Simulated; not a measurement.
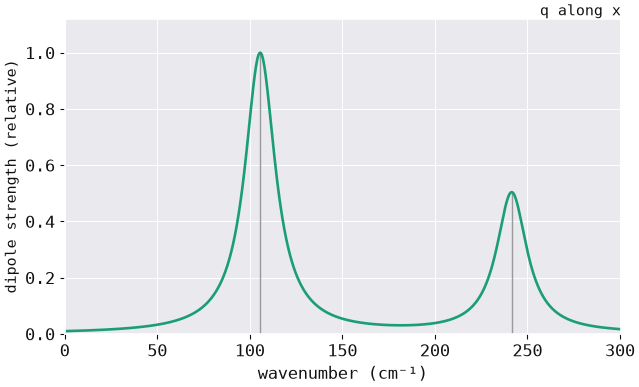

The figure shows the polar optical modes, transverse and longitudinal, approaching the zone centre along x for BaS, space group Pm-3m (No. 221) (cell built by us, not taken from a database). Lines are broadened by Lorentzians of 20 cm⁻¹ full width; the spectrum is scaled to its strongest line.

Starting cell:
```yaml
crystal:
  lattice:
    - [3.81970, 0.00000, 0.00000]
    - [0.00000, 3.81970, 0.00000]
    - [0.00000, 0.00000, 3.81970]
  atoms:
    - { symbol: Ba, position: [0.00000, 0.00000, 0.00000] }
    - { symbol: S, position: [0.50000, 0.50000, 0.50000] }
```

How it was computed, with an electronic-structure code: optical phonons of an insulator on the approach to the zone centre along x, y and z with the field of polar modes, imaginary frequencies are negative; plane waves with PAW datasets. Level: PBE, no spin polarisation.

| setting | value |
| --- | --- |
| wave cutoff | 420 eV |
| k mesh | 8×8×8 |
| occupations | fixed |
| pressure | 0.8 GPa |

**Which of the stronger lines are transverse and which longitudinal?**

The transverse (TO, twofold) lines lie at 105.6 and the longitudinal (LO) ones at 241.5 cm⁻¹, the same along x, y and z by the cubic symmetry.

Keep in mind: response not fully shown to be converged on the k mesh.

Run time: the PBE phonon run behind this took 26 s on one thread (processor not recorded). Command: `dft run input.yaml --threads 1 --pin off --max-ram 1228MiB --backend cpu --events-out ev --progress --plain --runs-dir out`. The program was a development build.
